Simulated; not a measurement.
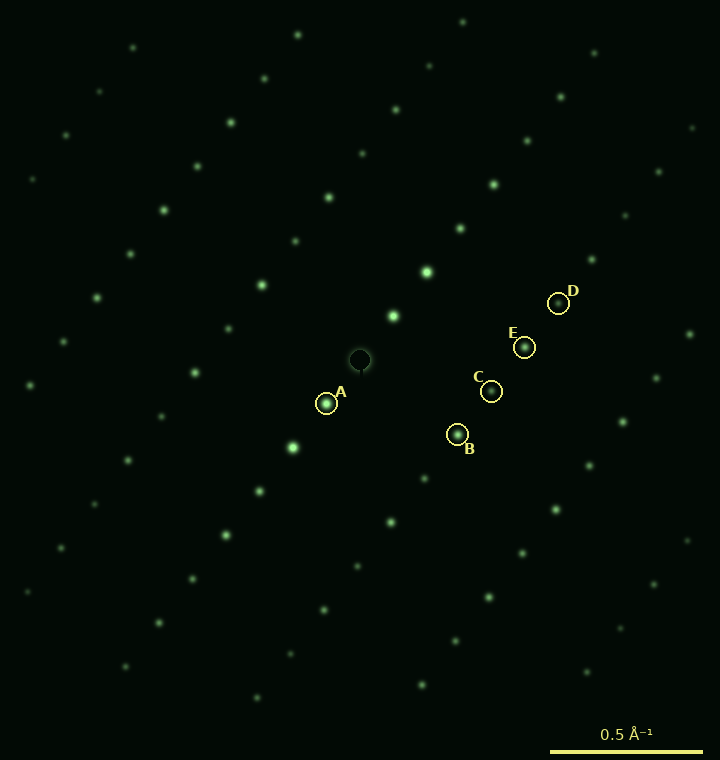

Kinematic zone-axis pattern, calculated for 100 keV electrons with B = 0.5 Å². The zone axis points towards the electron source and the pattern is seen from the source side.

Crystal: GdCl3, space group Pm-3m (No. 221), a = 5.496 Å. Structure: the input geometry of an electronic-structure calculation (not necessarily at equilibrium); the starting structure was generated, so it need not be a known form of this composition.

```
Gd Cl
1.0
     5.49600    0.00000    0.00000
     0.00000    5.49600    0.00000
     0.00000    0.00000    5.49600
Gd Cl
1 3
Direct
  0.00000 0.00000 0.00000
  0.50000 0.00000 0.00000
  0.00000 0.00000 0.50000
  0.00000 0.50000 0.00000
```

Spot A is indexed 0 0 -1 and spot B -1 2 0.

Question: Give hkl for C, D, E.

Answer: C = −A + B = -1 2 1 (d = 2.244 Å). D = −3A + B = -1 2 3 (d = 1.469 Å). E = −2A + B = -1 2 2 (d = 1.832 Å).

Question: Which zone axis is this?

Answer: The cross product of A and B is parallel to [210]; every spot obeys hu + kv + lw = 0.

Question: What are the spacings of A and B and the angle between them?

Answer: d(A) = 5.496 Å, d(B) = 2.458 Å, and the angle is 90.0°.

Time and hardware: the PBEsol single point behind this (4 atoms in its input) took 9.9 s of wall time on 4 threads (processor not recorded). Launch command: `dft run input.yaml --threads 4 --pin off --max-ram 4096MiB --backend cpu --events-out ev --progress --plain --runs-dir out`. The program was a development build.
